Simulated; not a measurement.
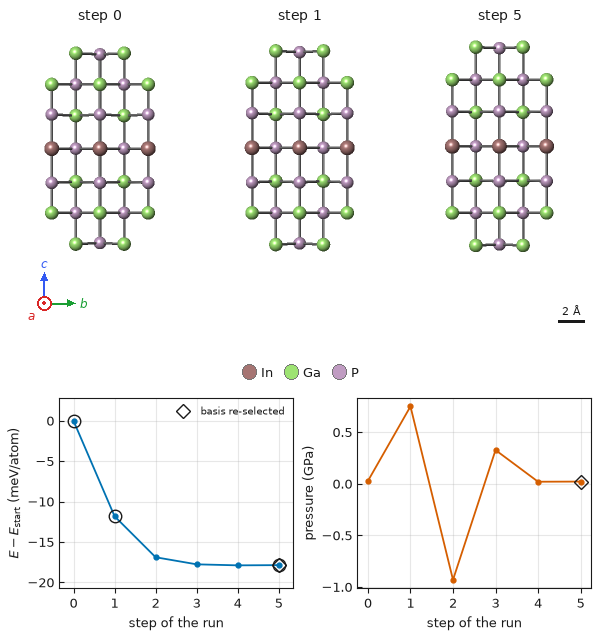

Frames of a relaxation of solid InGa3P4 (a generated structure, set up in P4/mmm), marked on the history of the run. The picture is a ball-and-stick view of the cell of the calculation, seen along the a axis.

Method: DFT PBE, scalar-relativistic, plane waves, PAW. (plane-wave cutoff 420 eV; k-point mesh 10 × 10 × 4; occupations gaussian; smearing width 0.1 eV; no spin polarisation; cell and atoms relaxed; force threshold 0.01 eV/Å; at most 80 steps)

Describe the path.

Over 4 accepted moves (5 points after the start) the energy falls by 17.9 meV per atom. Largest force component: 0.28 eV/Å at the start, 0.0049 eV/Å at the end. Pressure: 0.03 GPa at the start and 0.02 GPa at the end. The SCF was repeated once at an unchanged geometry on a basis and grid sized afresh for the cell, which shifted the energy by less than 0.05 meV per atom at most. The largest moves relative to the cell, 0.034 Å, are those of P atoms. Largest moves by element: P 0.034 Å, Ga 0.018 Å. In stays in place. The volume changes by −1.0 %, with a = b 3.816 → 3.730 Å (−2.2 %), c 10.153 → 10.524 Å (+3.7 %). Among the contacts that change: Ga–P 2.374 → 2.495 Å, Ga–P 2.466 → 2.574 Å, Ga–P 2.610 → 2.688 Å, In–P 2.702 → 2.767 Å. The space group stays P4/mmm (No. 123). Cost: 7 min on 1 thread of Intel(R) Xeon(R) Processor @ 2.50GHz (Skylake/Cascade Lake), on a shared host, peak memory 0.65 GiB. From step 0 to 1: volume −1.4 %, energy −11.8 meV per atom. From step 1 to 5: P atoms move most (0.03 Å), volume +0.5 %, energy −6.0 meV per atom.

| step | E − E(0), meV/atom | largest force component, eV/Å | pressure, GPa | volume, Å³/atom | note |
| --- | --- | --- | --- | --- | --- |
| 0 | 0.00 | 0.2774 | 0.03 | 18.479 |  |
| 1 | -11.81 | 0.2333 | 0.75 | 18.220 |  |
| 2 | -16.88 | 0.0433 | -0.93 | 18.522 |  |
| 3 | -17.75 | 0.0227 | 0.33 | 18.232 |  |
| 4 | -17.88 | 0.0049 | 0.02 | 18.304 |  |
| 5 | -17.85 | 0.0049 | 0.02 | 18.304 | same geometry, new basis |
